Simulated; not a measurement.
**AlIn$_{3}$N$_{4}$: density, localisation and related maps**

Input file:

```
crystal:
  lattice:
    - [3.4122543964, 0.0, 0.0]
    - [0.0, 3.4290774773, 4.8525101666]
    - [0.0, -3.4290774773, 4.8525101666]
  atoms:
    - { symbol: Al, position: [0.0, -0.0012485921, -0.0012485921] }
    - { symbol: In, position: [0.5, 0.0010990655, 0.49945622] }
    - { symbol: In, position: [0.5, 0.49945622, 0.0010990655] }
    - { symbol: In, position: [0.0, 0.4983119665, 0.4983119665] }
    - { symbol: "N", position: [0.5, 0.105885046, 0.105885046] }
    - { symbol: "N", position: [0.0, 0.1146530412, 0.656751814] }
    - { symbol: "N", position: [0.0, 0.656751814, 0.1146530412] }
    - { symbol: "N", position: [0.5, 0.6250914389, 0.6250914389] }
kpoints:
  mp_grid: { grid: [8, 6, 6] }
  band_path:
    path:
      - [0.0, 0.0, 0.0]
      - [0.0, 0.5, 0.5]
      - [0.0, 0.6251577187, 0.3748422813]
      - [0.0, 0.3748422813, -0.3748422813]
      - [0.5, 0.0, 0.0]
      - [0.5, 0.3748422813, -0.3748422813]
      - [0.5, 0.6251577187, 0.3748422813]
      - [0.5, 0.5, 0.5]
      - [0.0, 0.5, 0.0]
    npoints: 1
hamiltonian:
  xc: r2scan
scf:
  occupations: { method: fixed }
  n_extra_bands: 6
output:
  forces: true
  stress: true
  eigenvalues: true
  write_density: true
  write_potential: true
  elf: true
  volumetric_format: npy
```

Command:

```sh
dft run input.yaml --threads 4 --pin off --max-ram 6451MiB --backend cpu --events-out ev --progress --plain --runs-dir out
```

Below, planes, directions and counts refer to the conventional cell (a = 3.41 Å, b = 6.86 Å, c = 9.71 Å, α = 90.00°, β = 90.00°, γ = 90.00°).

Space group Amm2; started from the ordered alloy on zincblende lattice prototype, which need not be the ambient phase.

Level of theory: DFT, r2SCAN, plane waves, PAW.

The density is the valence pseudo-density of a PAW calculation; it isn't the true density close to the nuclei.

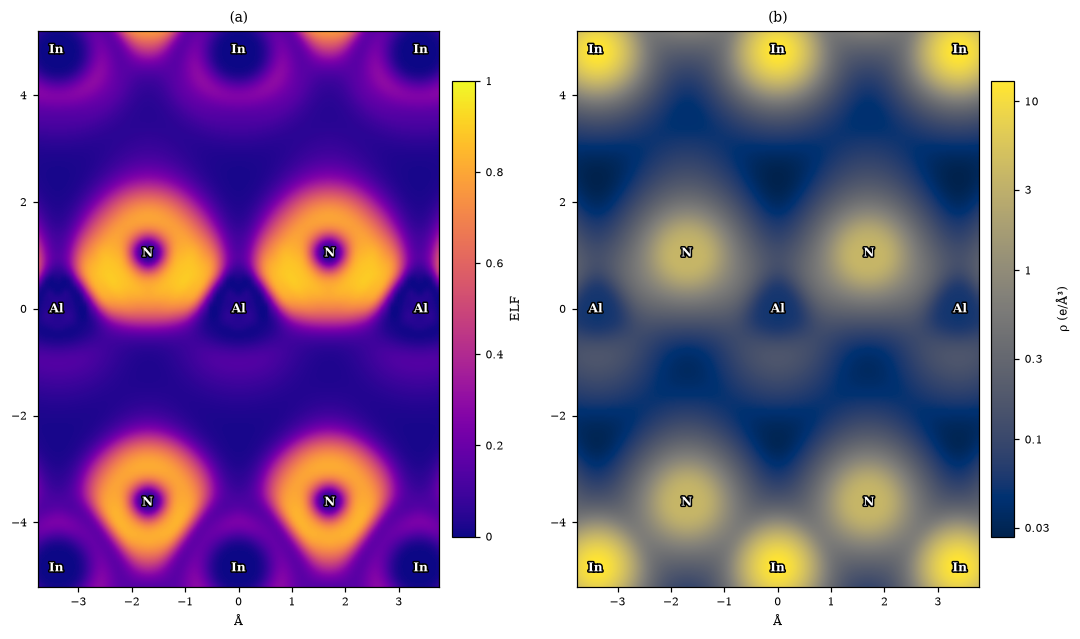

Figure 1. (a) ELF; (b) valence pseudo-density on the (010) plane of the conventional cell.

> What do the fields say about this system?

The section cuts through Al, In and N sites.
In–N (2.10 Å): ρ is about 0.64 e/Å³ halfway; the ELF peaks at about 0.85 in the valence shell of N, 0.7 Å from its nucleus, and is about 0.25 at the midpoint; no shared electron pair shows on this line.
Al–N (2.00 Å): ρ at the midpoint is about 0.58 e/Å³; the ELF peaks at about 0.90 between the atoms; a polar covalent bond.
Between the atoms the lowest density in this plane is 0.03 e/Å³.

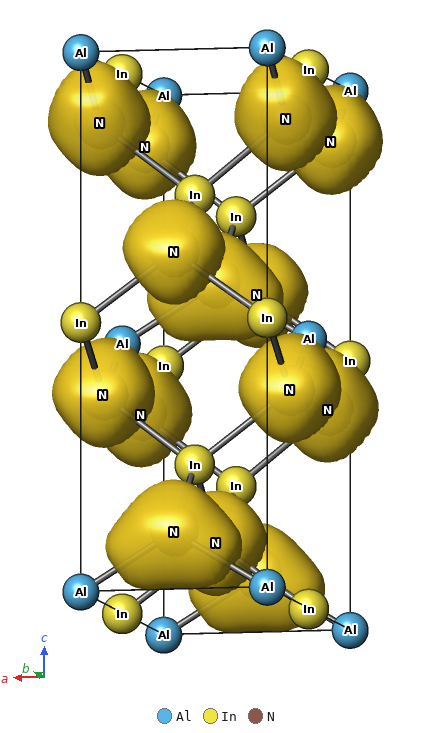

Figure 2. Isosurface of the electron localisation function at 0.7 (yellow), seen at an oblique angle. Core shells and regions of very low density are left out. Sticks mark near contacts.

> Describe the localisation domains.

At this value the surface marks out six regions on N in which the atom's valence shell and bonds are merged and two regions wrapped around N (the valence shell of each), counted in one cell of 16 atoms. Regions shared between cells count once.


Al–N (1.92 Å): the ELF peaks at about 0.90 between the atoms, as expected for a polar covalent bond.

> Does the calculation make it a metal, or give it a gap?

It is gapped, with a Kohn–Sham gap of 0.53 eV at the computed k-points, an upper bound to the gap of this method.

Cost: the r2SCAN single point behind this (8 atoms in its input) took 30 s of wall time on 4 threads of Arm Neoverse V1, with a peak memory of 0.72 GiB. The host was shared, and the program was a development build.
